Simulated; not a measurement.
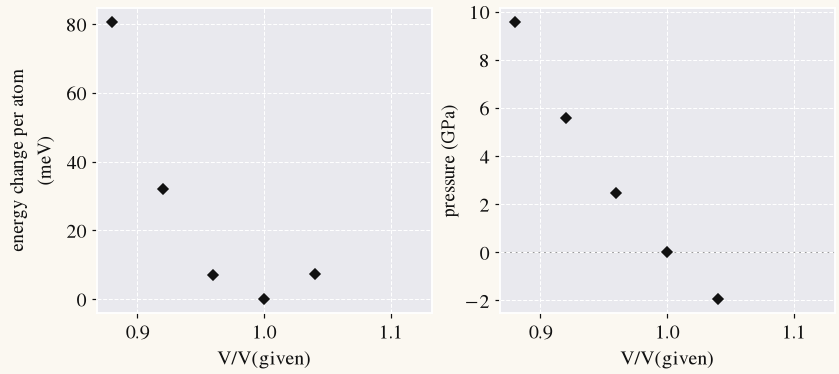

Plotted: energy change per atom and pressure against V/V(given) for Sn, space group P6_3/mmc (No. 194).

Structure:
```cif
data_structure
_symmetry_space_group_name_H-M 'P 1'
_symmetry_Int_Tables_number 1
_cell_length_a 3.3149
_cell_length_b 3.3149
_cell_length_c 5.5129
_cell_angle_alpha 90.000
_cell_angle_beta 90.000
_cell_angle_gamma 120.000
_cell_volume 52.46
loop_
_atom_site_label
_atom_site_type_symbol
_atom_site_fract_x
_atom_site_fract_y
_atom_site_fract_z
_atom_site_occupancy
Sn1 Sn 0.33333 0.66667 0.25000 1
Sn2 Sn 0.66667 0.33333 0.75000 1
```

Method: plane-wave DFT, scalar-relativistic PAW made under PBE with cores redone for the functional, no dispersion; the given relaxed cell is scaled uniformly, energy at zero smearing counts from the unscaled cell, pressure at the given Fermi-Dirac smearing is positive in compression. Level: PBEsol, no spin polarisation.

- wave cutoff: 420 eV
- smearing width: 0.1 eV
- k mesh: 12×12×7

V(given) is 26.23 Å³/atom.

The points at V/V(given) 1.08 and 1.12 are left out of the plot. What values does the calculation give there?

```tsv
V/V(given)	energy change per atom (meV)	pressure (GPa)
1.08	25.77	-3.48
1.12	53.07	-4.70
```

Time and hardware: 7 timed runs behind this (PBEsol equation of state; inputs of 2 atoms) took 1.9 to 2.7 s of wall time each (median 2 s), on 2 threads of Arm Neoverse V1. The hosts were shared, and the program was a development build.
